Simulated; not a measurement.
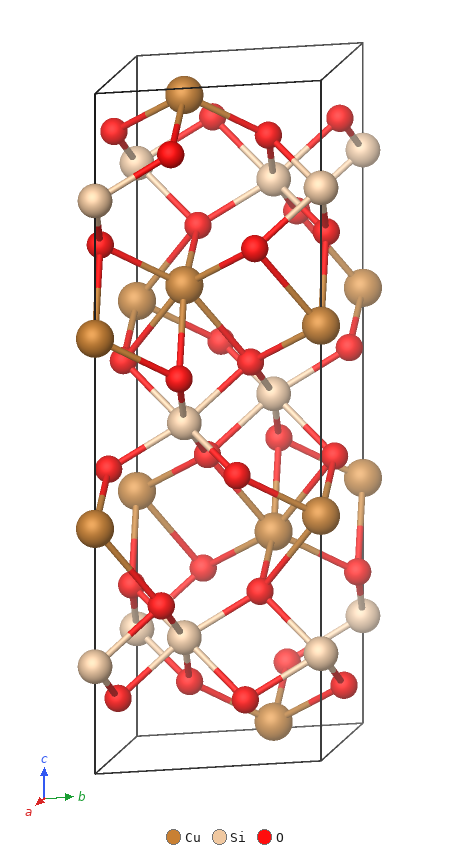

The image is a ball-and-stick drawing of a crystal, viewed slightly off an axis. One conventional unit cell is framed, with atoms on its boundary repeated. Cell: a = 4.68 Å, b = 4.68 Å, c = 13.42 Å, α = 90.00°, β = 90.00°, γ = 120.00°.

Provenance: a generated cell, made by putting these elements into a known structure type (the compound may or may not exist in this form); not relaxed. A calculation with the program used it as input.

> What is this?

The stoichiometry is CuSiO3. Its lattice is rhombohedral (trigonal R), its space group R-3 (No. 148). It has 30 atoms to the cell (6 Cu, 6 Si, 18 O). The neighbours of Cu are six O at about 2.0 to 2.2 Å. Around each Si lie six O in a distorted octahedral arrangement at about 1.7 to 1.8 Å. The coordination shell of O holds two Cu and two Si (about 2.0 to 2.2 Å to Cu, 1.7 to 1.8 Å to Si). Some metal-metal contacts may not be counted. The bonds build a three-dimensional framework.

Level of theory: DFT, PAW plane waves, PBE+U. Settings were wavefunction cutoff 420 eV, k-points about 0.36 Å⁻¹ apart, cold smearing of 0.15 eV, U_eff = 5.95 eV on Cu d, collinear spins.

> Which atoms carry magnetic moments in this run, and how do they order?

The state reached is ferromagnetic. Sizes: Cu 0.7 μB; net moment 2.0 μB in the run's cell of 10 atoms.

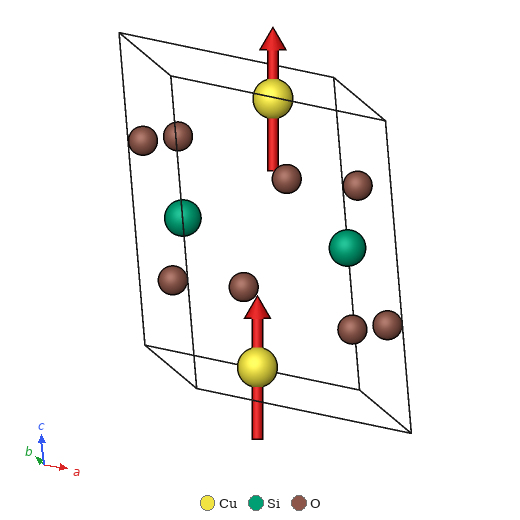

Site moments above 0.25 μB as arrows, small induced ones on non-metal atoms left out (red along the largest or up, blue against, purple across). The run's cell of 10 atoms is drawn, so axes and origin can differ from the first picture.

> What does the calculation say: metal or gapped?

A semiconductor at this level, with a gap of 1.06 eV on the k-mesh.

> What net charge does each kind of atom have (Bader)?

Cu +1.22 e; Si +3.27 e; O -1.49 e.

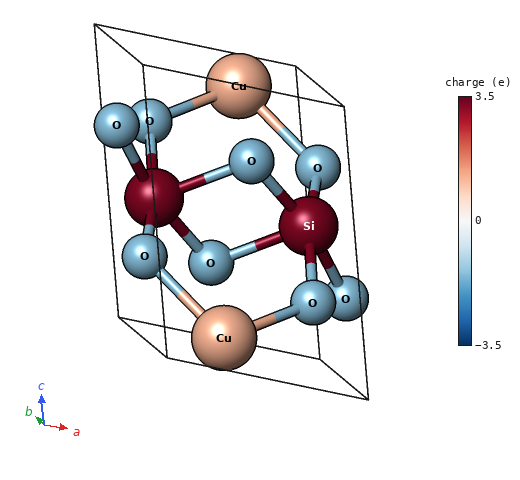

The atoms coloured by those charges. The run's cell of 10 atoms is drawn, so axes and origin can differ from the first picture.

> Is the structure relaxed at this level of theory?

No. The largest force is 0.90 eV/Å, on O. The pressure is 18.9 GPa, so the cell would expand.

Time and hardware: the run behind this (10 atoms in its input) took 83 s (wall time) on 2 threads (processor not recorded). The program was a development build.
